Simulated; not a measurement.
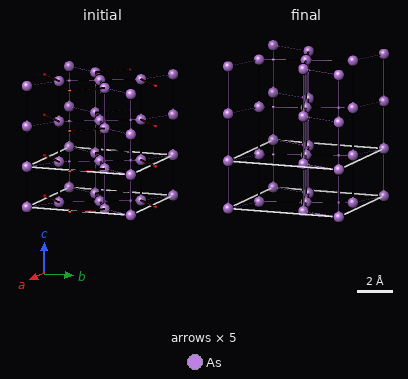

The structure of a crystal of As (a generated structure, set up in P4/mbm) (coarse preliminary run) before (left) and after (right) a relaxation, at one scale. The red arrows give the displacements (the part carried along by the change of the cell is left out), magnified 5 times.

A ball-and-stick model of the cell of the calculation, repeated 1 × 1 × 3 with one cell outlined, seen slightly off an axis.

The calculation used DFT PBE, scalar-relativistic, plane waves, PAW.

Input
```yaml
crystal:
  lattice:
    - [6.47329791, 0.0, 0.0]
    - [0.0, 6.47329791, 0.0]
    - [0.0, 0.0, 2.37365797]
  atoms:
    - { symbol: As, position: [0.17679539, 0.32320461, 0.0] }
    - { symbol: As, position: [0.32320461, 0.82320461, 0.0] }
    - { symbol: As, position: [0.82320461, 0.67679539, 0.0] }
    - { symbol: As, position: [0.67679539, 0.17679539, 0.0] }
    - { symbol: As, position: [0.0, 0.0, 0.0] }
    - { symbol: As, position: [0.5, 0.5, 0.0] }
basis:
  ecutwfc: 420
kpoints:
  mp_grid: { grid: [4, 4, 8] }
hamiltonian:
  xc: pbe
scf:
  occupations: { method: gaussian, width: 0.1 }
  lower_state_search: "off"
output:
  forces: true
  stress: true
  eigenvalues: true
relax:
  adjacent_minimum: "off"
  f_tol: 0.04
  max_steps: 70
  cell: { stress_tol: 0.4 }
```

Command:
```bash
dft run input.yaml --threads 1 --pin off --max-ram 2560MiB --backend cpu --events-out ev --progress --plain --runs-dir out
```

### Describe what moved and what it gained.

After 7 accepted moves (10 points after the start) the energy has fallen by 4.875 eV per cell of the calculation. Largest force component: 1 eV/Å at the start, 0.0011 eV/Å at the end. The pressure goes from 41.93 to 0.06 GPa. The line search rejected the trial step at point 4 of the run, counted from 0. At 2 points the geometry stayed and the basis and grid were re-selected for the new cell (energy shift of 44.2 meV per cell of the calculation at most each time). The largest moves relative to the cell, 0.48 Å, are those of As1, As2, As3 and As4. As1 goes along [−1 1 0]. The volume changes by +33.1 %, with a = b 6.473 → 6.895 Å (+6.5 %), c 2.374 → 2.784 Å (+17.3 %). Some distances before and after: As1–As3 3.237 → 2.487 Å, As1–As1 2.374 → 2.784 Å, As1–As5 2.385 → 2.715 Å. Among the angles between lasting bonds that change: As5–As2–As6 147.4° → 127.8°. The space group stays P4/mbm (No. 127).

Run time: the PBE cell relaxation behind this (6 atoms in its input) took 2.4 min (wall time) on one thread of Arm Neoverse V1, with a peak memory of 0.46 GiB. The host was shared, so the time is rough. The program was a development build.
